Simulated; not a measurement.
A series of calculations on Zn12H

**1. Relaxation**

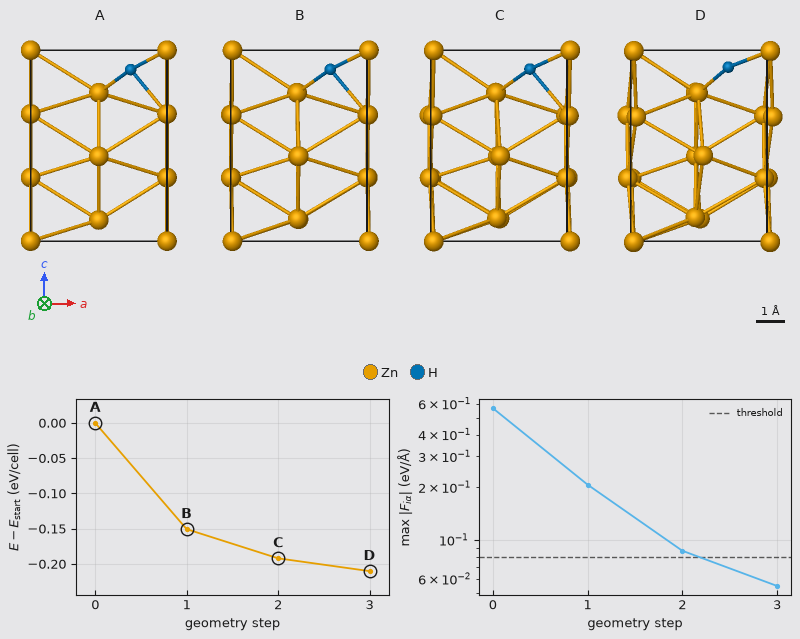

Frames of a relaxation of a defect cell of composition Zn12H, marked on the history of the run. A ball-and-stick model of the cell of the calculation, reduced to other axes, seen along the b axis. Lengths and directions refer to the drawn axes.

It is an interstitial H in hcp Zn. The run prepares the start of a later molecular dynamics calculation, from a guessed geometry.

Computed with DFT PBE, scalar-relativistic, plane waves, PAW. Set-up: plane-wave cutoff 420 eV; k-point mesh 2 × 2 × 2; occupations fermi dirac; smearing width 0.15 eV; no spin polarisation; atoms relaxed in a fixed cell; force threshold 0.08 eV/Å; at most 25 steps.

What happens along the run?

Over 3 geometry steps the energy falls by 0.210 eV per cell of the calculation. Largest force component: 0.57 eV/Å at the start, 0.055 eV/Å at the end. A Zn atom moves most: 0.24 Å along [3 0 −1]. By element the largest moves are Zn 0.24 Å, H 0.12 Å. The lattice vectors keep their values. Some distances before and after: H–Zn 2.073 → 2.413 Å, Zn–Zn 2.907 → 2.691 Å, Zn–Zn 2.907 → 2.735 Å, Zn–Zn 2.907 → 2.771 Å. From step 0 to 1: a Zn atom moves most (0.07 Å), energy −0.151 eV per cell of the calculation. From step 1 to 2: a Zn atom moves most (0.05 Å), energy −41.3 meV per cell of the calculation. From step 2 to 3: a Zn atom moves most (0.14 Å), energy −18.2 meV per cell of the calculation.

```
step  E − E(0), meV/atom  largest force component, eV/Å
   0                0.00                         0.5661
   1              -11.59                         0.2071
   2              -14.77                         0.0868
   3              -16.16                         0.0546
```

Limits of the set-up: the k-point mesh may be coarse for a cell with partly filled bands; the program's low-accuracy preset was used; the periodic images lie only 4.9 Å apart, so the values are limited by the cell's size.

**2. Dynamics**

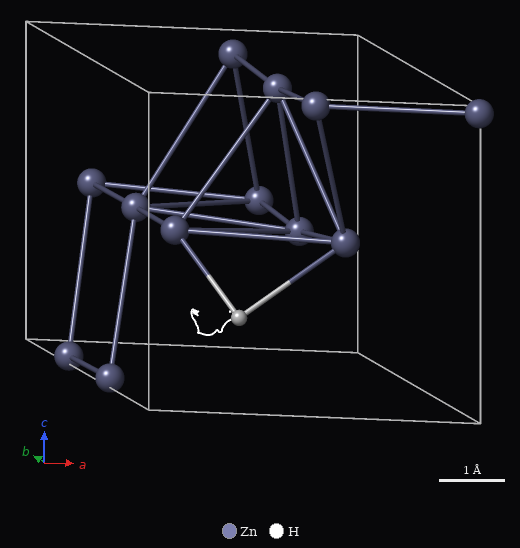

First-principles dynamics of Zn with an interstitial H (13 atoms in the cell), 60 fs long. Lines trace each atom's path, in the colour of its element; spheres stand at the starting positions. Seen slightly off an axis in the simulation cell.

Level of theory: DFT PBE, scalar-relativistic, plane waves, PAW. Set-up: plane-wave cutoff 420 eV; k-point mesh 2 × 2 × 2; Fermi-Dirac smearing 0.15 eV; low-accuracy preset; Langevin thermostat (NVT); set temperature 1200 K; time step 0.75 fs; friction 0.5 per fs.

What do the traces tell about the motion?

Root-mean-square distances from the starting positions over the second half, with the common drift of all atoms taken out: H 0.66 Å, Zn 0.10 Å. The run lasts only 60 fs, too short to tell vibration from diffusion. Over the second half the temperature averages 1199 K (spread ±247 K). The potential energy in the second half lies on average 19.2 meV per atom above the first frame. The friction is so strong that the slow modes are overdamped, and the motion no longer resembles free dynamics.

Limits of the set-up: the k-point mesh may be coarse for a cell with partly filled bands; the program's low-accuracy preset was used; the periodic images lie only 4.9 Å apart, so the values are limited by the cell's size.

The run took 9.7 min on 1 thread of Arm Neoverse V2, on a shared host, peak memory 0.54 GiB.

**3. Dynamics**

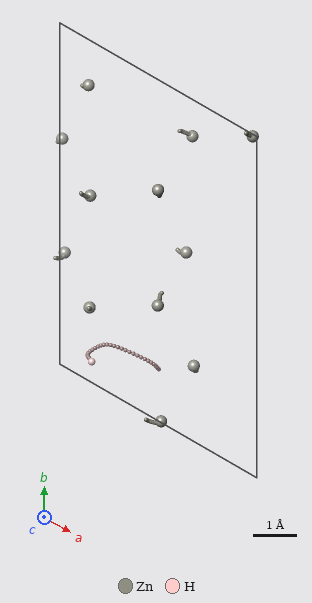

Molecular dynamics of Zn with an interstitial H (13 atoms in the cell), 45 fs long. It starts from the last geometry of an earlier run, with fresh velocities. Dots mark each atom's position at evenly spaced times, in the colour of its element; spheres stand at the starting positions. Seen along the c axis in the simulation cell.

These are results of an electronic-structure code, DFT PBE, scalar-relativistic, plane waves, PAW, not measurements. Set-up: plane-wave cutoff 420 eV; k-point mesh 2 × 2 × 2; Fermi-Dirac smearing 0.15 eV; low-accuracy preset; Nosé-Hoover thermostat (NVT); set temperature 1680 K; time step 0.5 fs; thermostat time 200.0 fs.

The input:
```yaml
accuracy: low
crystal:
  lattice:
    - [5.32, 0.0, 0.0]
    - [-3.99, 6.910883, 0.0]
    - [0.0, 0.0, 4.93696]
  atoms:
    - { symbol: Zn, position: [-0.02077103, -0.00599251, -0.04620404] }
    - { symbol: Zn, position: [0.15102198, 0.21635636, 0.53281503] }
    - { symbol: Zn, position: [0.02467477, 0.33509009, 0.02926605] }
    - { symbol: Zn, position: [0.15451362, 0.54513457, 0.50991378] }
    - { symbol: Zn, position: [0.01228558, 0.66491725, 0.02531981] }
    - { symbol: Zn, position: [0.14591463, 0.86625558, 0.53885255] }
    - { symbol: Zn, position: [0.5141275, 0.00376717, -0.05299201] }
    - { symbol: Zn, position: [0.68007217, 0.22163372, 0.51438913] }
    - { symbol: Zn, position: [0.49744546, 0.33740946, -0.05104694] }
    - { symbol: Zn, position: [0.64169389, 0.54109447, 0.44134503] }
    - { symbol: Zn, position: [0.49865465, 0.67659056, -0.00268027] }
    - { symbol: Zn, position: [0.67297295, 0.89222892, 0.47512568] }
    - { symbol: H, position: [0.1613683, 0.0609052, 0.30108566] }
basis:
  ecutwfc: 420.0
kpoints:
  mp_grid: { grid: [2, 2, 2] }
hamiltonian:
  xc: pbe
scf:
  occupations: { method: fermi_dirac, width: 0.15 }
  lower_state_search: "off"
md:
  timestep: 0.5
  n_steps: 90
  ensemble: nvt_nose_hoover
  temperature: 1680.0
  initial_velocities: maxwell_boltzmann
  seed: 542742
  nose_hoover: { tau: 200.0, chain_length: 3 }
```

Launched with:
```bash
dft run input.yaml --threads 1 --pin off --max-ram 3072MiB --backend cpu --events-out ev --progress --plain --runs-dir out
```

**How do the atoms move?**

In the second half of the run the atoms are, in the root-mean-square, this far from where they began (common drift taken out): H 1.23 Å, Zn 0.26 Å. The run lasts only 45 fs, too short to tell vibration from diffusion. The conserved quantity stays between −0.027 and 0.047 meV per atom of its start. A straight-line fit has a slope that amounts to +0.0088 meV per atom over 45 fs (under 0.1 % of the mean kinetic energy), and the ripple about it is under 0.1 % of the kinetic energy's fluctuation. With a drift under 2 % and a ripple under 7 %, the integration is accurate.

Limits of the set-up: the k-point mesh may be coarse for a cell with partly filled bands; the program's low-accuracy preset was used; the periodic images lie only 4.9 Å apart, so the values are limited by the cell's size.

The run took 7.9 min on 1 thread of Arm Neoverse V2, with other jobs on the host, peak memory 0.53 GiB.
